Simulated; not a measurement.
**Two runs on KCl**

System: KCl (F-43m, 2 atoms in the cell).
Method of run 1: DFT, r2SCAN, plane waves, PAW, no spin polarisation.

The structure was built on a prototype by a generator. The geometry comes from this level: PBE. Text and figures count atoms from 1; the logs count them from 0 in places.

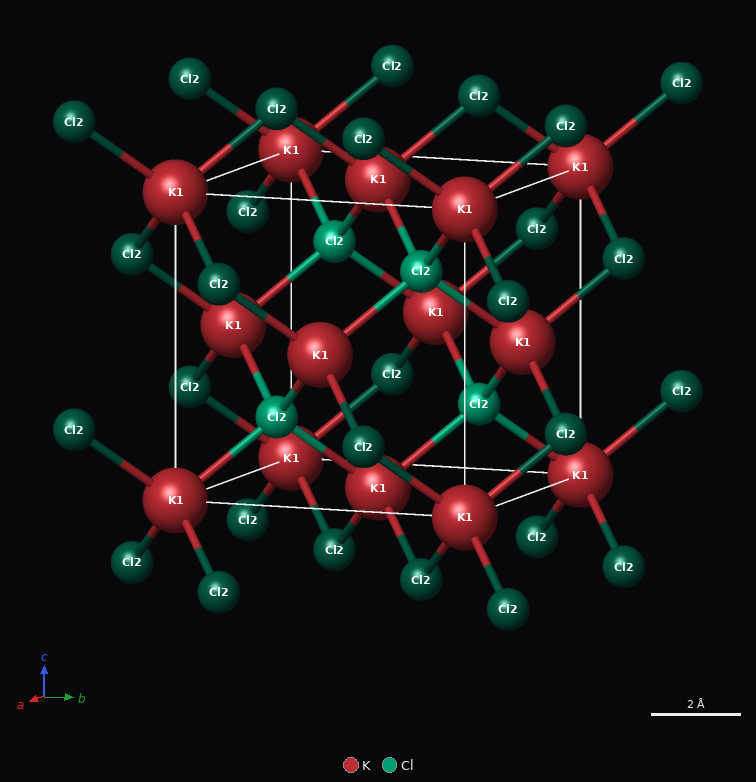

Figure 1. The input geometry (ball-and-stick view of the cell 4 times as large as that of the calculation, set on its symmetry axes, seen slightly off an axis; neighbours outside the cell are drawn fainter; atoms are numbered from 1 in the order of the input).

**The input, run 1**
```yaml
crystal:
  lattice:
    - [0.0, 3.5337206842, 3.5337206842]
    - [3.5337206842, 0.0, 3.5337206842]
    - [3.5337206842, 3.5337206842, 0.0]
  atoms:
    - { symbol: K, position: [0.0, 0.0, 0.0] }
    - { symbol: Cl, position: [0.25, 0.25, 0.25] }
kpoints:
  mp_grid: { grid: [6, 6, 6] }
hamiltonian:
  xc: r2scan
scf:
  occupations: { method: fermi_dirac, width: 0.02 }
relax:
  f_tol: 0.005
  cell: {}
```

Launched with:
```bash
dft run input.yaml --threads 2 --pin off --max-ram 2211MiB --backend cpu --events-out ev --progress --plain --runs-dir out
```

Hardware: 2 threads of Arm Neoverse V1, 24 GiB of memory available, shared host.

**Output, shortened to warnings, some set-up lines, iterations and results (run 1)**
```
Basis set: ecut = 500 eV, 2229 PW (Γ), exchange–correlation on 160×160×160 points (64 copies of the dense FFT grid, shifted against one another)
Symmetry: 24 space group operations
k-points: 16 of 216 (time reversal used)
Initial density: superposition of atomic densities (neutral atoms: chi_scale 0, normalization atom), corrected by the library's trained network
[...]
SCF iter   1: F=—  HF=-2630.167291 eV  |F-HF|=—  |Δ(HF+E_count)|=         —  Δρ=3.25e-3  dr2=4.15e-3  dr2_τ=1.64e-3  ethr=1.77e-3  ⟨swp⟩=6.7  Hψ=1385  notcnv=0
SCF iter   2: F=—  HF=-2630.186744 eV  |F-HF|=—  |Δ(HF+E_count)|=   1.95e-2  Δρ=1.47e-3  dr2=7.75e-4  dr2_τ=4.32e-5  ethr=2.60e-5  ⟨swp⟩=3.1  Hψ=561  notcnv=0
SCF iter   3: F=—  HF=-2630.187119 eV  |F-HF|=—  |Δ(HF+E_count)|=   3.75e-4  Δρ=2.72e-4  dr2=3.91e-5  dr2_τ=9.82e-6  ethr=4.84e-6  ⟨swp⟩=3.1  Hψ=370  notcnv=0
SCF iter   4: F=—  HF=-2630.187132 eV  |F-HF|=—  |Δ(HF+E_count)|=   1.25e-5  Δρ=3.55e-5  dr2=8.24e-7  dr2_τ=5.42e-7  ethr=2.44e-7  ⟨swp⟩=2.1  Hψ=248  notcnv=0
SCF iter   5: F=-2630.187133 eV  HF=-2630.187133 eV  |F-HF|=4.71e-8  |Δ(HF+E_count)|=   1.19e-6  Δρ=8.35e-6  dr2=2.81e-8  dr2_τ=8.77e-9  ethr=5.15e-9  ⟨swp⟩=2.0  Hψ=304  …
[... 19 lines ...]
SCF iter   2: F=—  HF=-2630.188693 eV  |F-HF|=—  |Δ(HF+E_count)|=   2.22e-6  Δρ=1.11e-5  dr2=9.74e-9  dr2_τ=1.11e-8  ethr=2.66e-10  ⟨swp⟩=2.1  Hψ=320  notcnv=0
SCF iter   3: F=—  HF=-2630.188693 eV  |F-HF|=—  |Δ(HF+E_count)|=   4.85e-8  Δρ=1.73e-6  dr2=1.41e-9  dr2_τ=4.81e-10  ethr=6.09e-11  ⟨swp⟩=2.0  Hψ=320  notcnv=0
SCF iter   4: F=-2630.188693 eV  HF=-2630.188693 eV  |F-HF|=8.19e-12  |Δ(HF+E_count)|=  3.67e-10  Δρ=1.58e-7  dr2=7.05e-12  dr2_τ=2.83e-12  ethr=1.00e-12  ⟨swp⟩=5.0  Hψ=978  …
SCF 4 converged in 4 iterations: F = -2630.188693 eV  dr2 = 7.05e-12
relax step   4: F+E_penalty+E_count = -2630.18869304 eV  Δ(F+E_penalty+E_count) = +1.062e-4 eV  max|allowed force component| = 2.747e-17 eV/Å  Δτ_max = 0.0000 Å  P = +0.006 …
basis re-selected at this cell: Δ(F+E_penalty+E_count) = +1.062e-4 eV, ΔP = -0.000 GPa vs the last step (what re-selecting the basis moved, of the pressure what is left beyond the Pulay correction that the steps carried, after the strain that the cell walked since its last selection, with what the …
SCF converged after 4 iterations
Free energy (F): -2630.188693 eV
Harris-Foulkes:  -2630.188693 eV  (|F-HF|=8.19e-12)
Internal energy: -2630.188693 eV  (E = F + TS)
E sigma→0 (E₀):  -2630.188693 eV
Fermi energy:    1.079094 eV
--- Per-component energies (eV) ---
  E_band       = -174.155387
  E_kinetic    = 415.481057
  E_local      = -1048.770623  (includes V_loc(G=0)·N_el)
  E_nonlocal   = 40.806668
  E_hartree    = 371.191566
  E_xc         = -238.627405
  E_vxc        = -322.323105  (∫ρ·V_xc dr)
  E_paw        = -1454.451382  (= ΣΔE_a)
  E_vpaw       = -20.497735  (= ΣTr[D̂ρ^β])
  E_aug_tail   = 0.000035  (compensation charges beyond the density's cutoff)
  E_vtau       = 18.765156  (kinetic-family band-sum trace: ∫τ·v_τ [+ j·A + Jᵃ·Aᵃ] dr)
  E_ewald      = -715.486016
  E_core_change = -0.332592  (= ΣΔE_core)
  E_smearing   = -0.000000  (= −TS)
  E_closure    = 0.000000  (closes the sum)
  Σ components = -2630.188693   (vs F -2630.188693, Δ=0.00e0)
--- Forces (eV/Å), atoms counted from 1 ---
  atom   1  K      0.00000000    -0.00000000    -0.00000000
  atom   2  Cl     0.00000000     0.00000000     0.00000000
  max |Σ_I F_I| component: 2.14e-17 eV/Å
--- Stress (GPa, compression-positive) ---
        0.005612      -0.000000      -0.000000
       -0.000000       0.005612       0.000000
       -0.000000       0.000000       0.005612
  P = ⅓ Tr σ = 0.0056 GPa (0.056 kbar)
--- Relaxed structure (3 steps of the walk, 3 accepted, 1 SCFs on fresh bases) ---
  F+E_penalty+E_count = -2630.18869304 eV   max|allowed force component| = 2.747e-17 eV/Å   (the final SCF, on the basis selected at the relaxed cell)
  cell:  # Å, volume = 86.2864 Å³
    - [8.916901057567281e-35, 3.507282838213378, 3.507282838213378]
    - [3.507282838213378, 1.753126440068139e-33, 3.507282838213378]
    - [3.507282838213378, 3.507282838213378, 1.562049988834554e-33]
  atoms:
    - { symbol: K, position: [4.672366153016318e-34, -5.955421743030519e-34, 1.4193092809891627e-35] }
[...]
```

For run 2 the input was changed thus:
```diff
-  xc: r2scan
+  xc: pbesol
```

How does run 2 compare with run 1?

The total energies belong to different methods, so their difference says nothing on which is more stable or more accurate. The volume per atom goes from 43.14 to 41.90 Å³. The functional changes from r2SCAN to PBEsol. The number of SCF iterations is the same. The default cutoff goes from 500 to 420 eV with the change. On the same kind of shared host run 2 took about 0.37 times as long.

**Output, shortened to warnings, some set-up lines, iterations and results (run 2)**
```
Basis set: ecut = 420 eV, 1759 PW (Γ), exchange–correlation on 72×72×72 points (8 copies of the dense FFT grid, shifted against one another)
Symmetry: 24 space group operations
k-points: 16 of 216 (time reversal used)
Initial density: superposition of atomic densities (neutral atoms: chi_scale 0, normalization atom), corrected by the library's trained network
[...]
SCF iter   1: F=—  HF=-2580.508057 eV  |F-HF|=—  |Δ(HF+E_count)|=         —  Δρ=2.06e-3  dr2=4.51e-3  ethr=1.77e-3  ⟨swp⟩=6.5  Hψ=1332  notcnv=0
SCF iter   2: F=—  HF=-2580.506309 eV  |F-HF|=—  |Δ(HF+E_count)|=   1.75e-3  Δρ=6.59e-4  dr2=1.64e-4  ethr=2.82e-5  ⟨swp⟩=2.6  Hψ=480  notcnv=0
SCF iter   3: F=—  HF=-2580.506344 eV  |F-HF|=—  |Δ(HF+E_count)|=   3.47e-5  Δρ=2.98e-4  dr2=3.03e-5  ethr=1.03e-6  ⟨swp⟩=2.0  Hψ=273  notcnv=0
SCF iter   4: F=—  HF=-2580.506369 eV  |F-HF|=—  |Δ(HF+E_count)|=   2.56e-5  Δρ=1.27e-4  dr2=6.63e-6  ethr=1.89e-7  ⟨swp⟩=2.1  Hψ=271  notcnv=0
SCF iter   5: F=—  HF=-2580.506372 eV  |F-HF|=—  |Δ(HF+E_count)|=   3.11e-6  Δρ=2.59e-5  dr2=2.93e-7  ethr=4.14e-8  ⟨swp⟩=2.8  Hψ=324  notcnv=0
[... 19 lines ...]
SCF iter   3: F=—  HF=-2580.513643 eV  |F-HF|=—  |Δ(HF+E_count)|=   3.91e-8  Δρ=1.30e-6  dr2=1.02e-9  ethr=5.46e-11  ⟨swp⟩=2.0  Hψ=296  notcnv=0
SCF iter   4: F=—  HF=-2580.513643 eV  |F-HF|=—  |Δ(HF+E_count)|=  2.05e-10  Δρ=3.53e-7  dr2=7.46e-11  ethr=6.39e-12  ⟨swp⟩=2.1  Hψ=270  notcnv=0
SCF iter   5: F=-2580.513643 eV  HF=-2580.513643 eV  |F-HF|=1.36e-12  |Δ(HF+E_count)|=  5.91e-11  Δρ=4.71e-8  dr2=1.22e-12  ethr=1.00e-12  ⟨swp⟩=5.4  Hψ=773  notcnv=0
SCF 4 converged in 5 iterations: F = -2580.513643 eV  dr2 = 1.22e-12
relax step   4: F+E_penalty+E_count = -2580.51364306 eV  Δ(F+E_penalty+E_count) = +9.912e-6 eV  max|allowed force component| = 3.643e-17 eV/Å  Δτ_max = 0.0000 Å  P = +0.033 …
basis re-selected at this cell: Δ(F+E_penalty+E_count) = +9.912e-6 eV, ΔP = -0.000 GPa vs the last step (what re-selecting the basis moved, of the pressure what is left beyond the Pulay correction that the steps carried, after the strain that the cell walked since its last selection, with what the …
SCF converged after 5 iterations
Free energy (F): -2580.513643 eV
Harris-Foulkes:  -2580.513643 eV  (|F-HF|=1.36e-12)
Internal energy: -2580.513643 eV  (E = F + TS)
E sigma→0 (E₀):  -2580.513643 eV
Fermi energy:    1.301313 eV
--- Per-component energies (eV) ---
  E_band       = -160.658029
  E_kinetic    = 415.343294
  E_local      = -1038.776785  (includes V_loc(G=0)·N_el)
  E_nonlocal   = 42.443377
  E_hartree    = 366.291901
  E_xc         = -239.861540
  E_vxc        = -285.522893  (∫ρ·V_xc dr)
  E_paw        = -1403.649827  (= ΣΔE_a)
  E_vpaw       = -26.728936  (= ΣTr[D̂ρ^β])
  E_aug_tail   = 0.000090  (compensation charges beyond the density's cutoff)
  E_ewald      = -722.490470
  E_core_change = 0.186317  (= ΣΔE_core)
  E_smearing   = -0.000000  (= −TS)
  E_closure    = 0.000000  (closes the sum)
  Σ components = -2580.513643   (vs F -2580.513643, Δ=0.00e0)
--- Forces (eV/Å), atoms counted from 1 ---
  atom   1  K      0.00000000    -0.00000000    -0.00000000
  atom   2  Cl    -0.00000000     0.00000000     0.00000000
  max |Σ_I F_I| component: 3.70e-17 eV/Å
--- Stress (GPa, compression-positive) ---
        0.033276       0.000000      -0.000000
        0.000000       0.033276       0.000000
       -0.000000       0.000000       0.033276
  P = ⅓ Tr σ = 0.0333 GPa (0.333 kbar)
--- Relaxed structure (3 steps of the walk, 3 accepted, 1 SCFs on fresh bases) ---
  F+E_penalty+E_count = -2580.51364306 eV   max|allowed force component| = 3.643e-17 eV/Å   (the final SCF, on the basis selected at the relaxed cell)
  cell:  # Å, volume = 83.8010 Å³
    - [1.727251503963591e-33, 3.4732801712406554, 3.4732801712406554]
    - [3.4732801712406554, 1.0903299998516422e-33, 3.4732801712406554]
    - [3.4732801712406554, 3.4732801712406554, -4.840603431250811e-34]
  atoms:
    - { symbol: K, position: [1.071578507146816e-34, -6.967389260375789e-34, -2.9947425828871307e-35] }
    - { symbol: Cl, position: [0.25, 0.25, 0.25] }
```

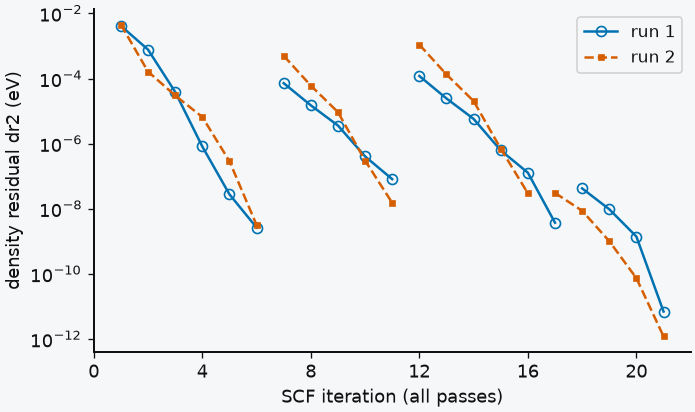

Figure 2. Convergence of the two runs: density residual dr2 against the SCF iteration. A break in a curve parts two SCF passes. Run 1 takes 21 iterations in all, and run 2 takes 21.

**The two runs side by side**

| quantity | run 1 | run 2 |
| --- | --- | --- |
| outcome | converged | converged |
| free energy per atom (eV) | −1315.0943 | −1290.2568 |
| pressure (GPa) | 0.01 | 0.03 |
| volume per atom (Å³) | 43.14 | 41.90 |
| largest force (eV/Å) | 0.000 | 0.000 |
| SCF iterations | 21 | 21 |
| irreducible k-points | 16 | 16 |
| wall time (shared host) | 14 s | 5 s |
